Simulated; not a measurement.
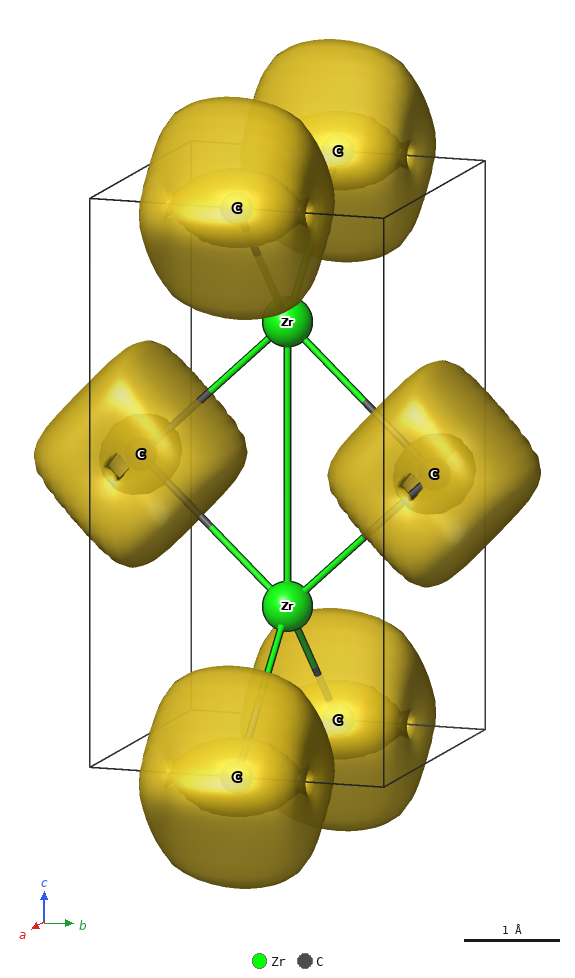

The picture shows: ZrC. Isosurface of the ELF at 0.65 (yellow), seen slightly off an axis. Only the valence region is drawn (cores and ρ < 0.01 e/Å³ removed). Sticks mark near contacts.

Space group P4₂/mmc; a structure generated by program, which may or may not match a known phase.

Level of theory: DFT PBE, scalar-relativistic, plane waves, PAW.

Describe the localisation domains.

The surface consists of two regions wrapped around C (the valence shell of each), counted in one cell of 4 atoms. Regions shared between cells count once.

Values along some short contacts:
Zr–C (2.26 Å): the ELF peaks at about 0.85 in the valence shell of C, 0.7 Å from its nucleus, and is about 0.30 at the midpoint: no shared electron pair shows on this line. Zr–Zr (3.08 Å): the ELF is about 0.20 at the midpoint (no localised pair shows between them).

Does the calculation give a band gap?

It is gapless in this calculation (a metal or semimetal).

Timing: the PBE cell relaxation behind this (4 atoms in its input) took 58 s (wall time) on one thread of Arm Neoverse V1, with a peak memory of 0.49 GiB. The host was shared, and the program was a development build.
